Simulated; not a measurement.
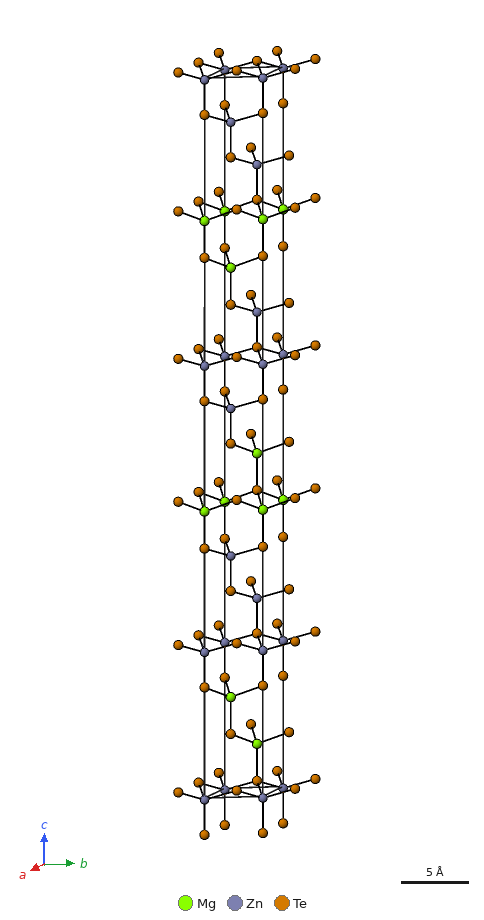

A ball-and-stick rendering, viewed slightly off an axis. The conventional unit cell is outlined; an atom on or near a face, edge or corner is repeated at each equivalent position. A few atoms beyond the faces are included. Cell: a = 4.45 Å, b = 4.45 Å, c = 54.91 Å, α = 90.00°, β = 90.00°, γ = 120.00°.

Origin of the cell: a structure type filled with these elements by a generator (whether the compound takes this form wasn't checked). Earlier steps of the study, as a rule a relaxation of our own, may have changed the cell and positions, so they can lie some per cent off the listed ones. It was run through an electronic-structure code as a DFT input.

Question: State composition, symmetry and coordination.

Answer: This is Mg₂Zn₃Te₅. It is rhombohedral (trigonal R), space group R3m (No. 160). Atoms per cell: 30 (6 Mg, 9 Zn, 15 Te). About every Mg there are four Te in a tetrahedral arrangement at about 2.8 Å. Around each Zn lie four Te in a tetrahedral arrangement at about 2.7 Å. Coordination numbers (contacts within bonding distance): Te 4. The bonds build a three-dimensional framework.

Run with DFT PBE, scalar-relativistic, plane waves, PAW and these settings: a 420 eV plane-wave basis, k-points about 0.27 Å⁻¹ apart, Gaussian smearing of 0.02 eV, no spin polarisation.

Question: What is the band gap, if any?

Answer: A semiconductor at this level, with a gap of 1.27 eV, direct.

Question: What net charge does each kind of atom have (Bader)?

Answer: Mg +1.54 e; Zn +0.54 e; Te -1.54 to -0.53 e.

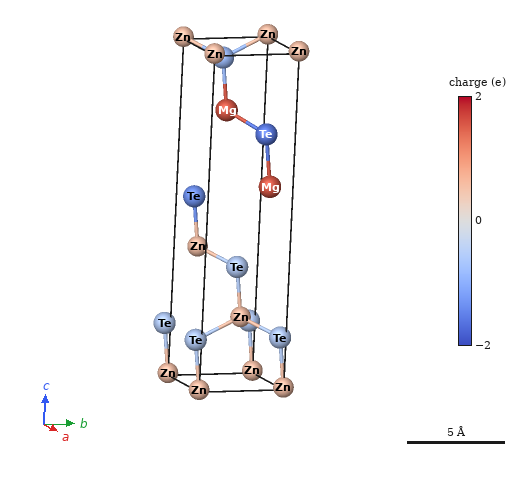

The atoms coloured by those charges. The run's cell of 10 atoms is drawn in a reduced setting, so axes and origin can differ from the first picture.

Question: Is this the relaxed geometry?

Answer: Yes. All forces vanish to within 0.01 eV/Å. The pressure is 0.0 GPa, close to zero.

Cost: the PBE single point behind this (10 atoms in its input) took 4.4 min (wall time) on 4 threads of Intel Xeon at 2.5 GHz (Skylake/Cascade Lake), with a peak memory of 2.2 GiB. Command: `dft run input.yaml --threads 4 --pin off --max-ram 8192MiB --backend cpu --events-out ev --progress --plain --runs-dir out`. The host was shared, and the program was a development build.
